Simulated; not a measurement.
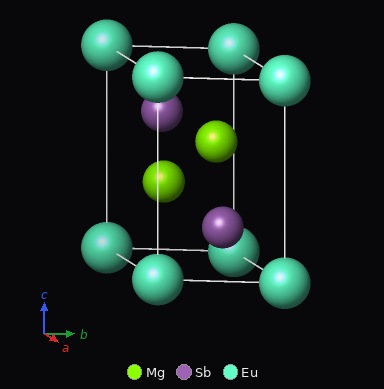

The image is a spheres-only drawing of a crystal, viewed slightly off an axis. The edges of the unit cell are marked.

What can be read from this drawing?

The solid is EuMg2Sb2. Space group: P1, with no symmetry beyond the lattice. The cell comprises 1 formula unit: 1 Eu, 2 Mg, 2 Sb. Around each Sb lie four Mg and three Eu. About every Eu there are six Sb in a distorted octahedral arrangement.

Note that this is a known structure type with the cell strained and the atoms shaken on purpose, and that it hasn't been relaxed. It was set up as input for a calculation with the program.

The run behind this (5 atoms in its input) lasted 6.3 min of wall time on one thread of Arm Neoverse V1, with a peak memory of 0.43 GiB. The host was shared, so the time is rough. The program was a development build.
